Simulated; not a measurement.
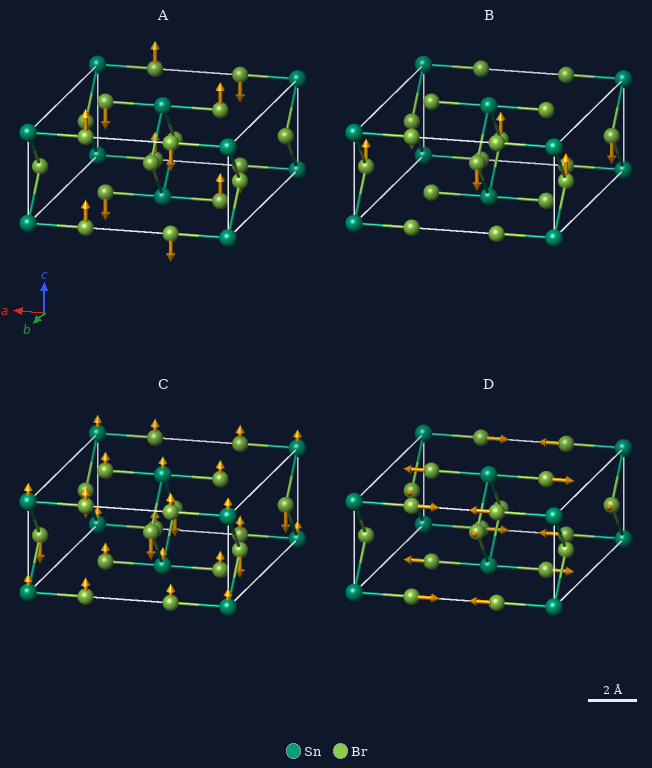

Four optical modes of crystalline SnBr4 (a generated structure) at the zone centre, in no order. The orange arrows are the displacements of the atoms (eigenvector over the root of the mass), of arbitrary overall length and sign. Style: ball-and-stick. Shown: the conventional cell (2 times the calculation's cell), from a free direction. Lengths and directions refer to the drawn axes.

These are results of an electronic-structure code, DFT PBE, scalar-relativistic, plane waves, PAW, not measurements. (plane-wave cutoff 420 eV; k-point mesh 4 × 4 × 8; occupations fixed; no spin polarisation)

Frequencies are those without the non-analytic (LO–TO) term.

Question: Rank the modes by frequency, softest first.

Answer: A (54 cm⁻¹), B (90 cm⁻¹), C (104 cm⁻¹), D (177 cm⁻¹). A, B₂g: The Sn and Br (4j) atoms stay at rest; all motion is along c; atoms of one kind move against one another, with no net shift of their sublattice; the Br–Sn bond lengths don't change to first order, so for these it is a bending, tilting or sliding motion. B, B₃g: The Sn and Br (4g) atoms stay at rest; all motion is along c; atoms of one kind move against one another, with no net shift of their sublattice. C, B₁u: The Br (4j) sublattice moves against the Br (4g) and Sn sublattices, along c; the kinetic energy is shared as Br 86 %, Sn 14 %. D, A_g: The Sn atoms stay at rest; atoms of one kind move against one another, with no net shift of any sublattice; of the bonds it mainly stretches Br–Sn, all in phase.

Timing: the PBE phonon run behind this took 13 min of wall time on one thread of Arm Neoverse V1, with a peak memory of 1.8 GiB. Command: `dft run input.yaml --threads 1 --pin off --max-ram 2560MiB --backend cpu --events-out ev --progress --plain --runs-dir out`. The host was shared, and the program was a development build.
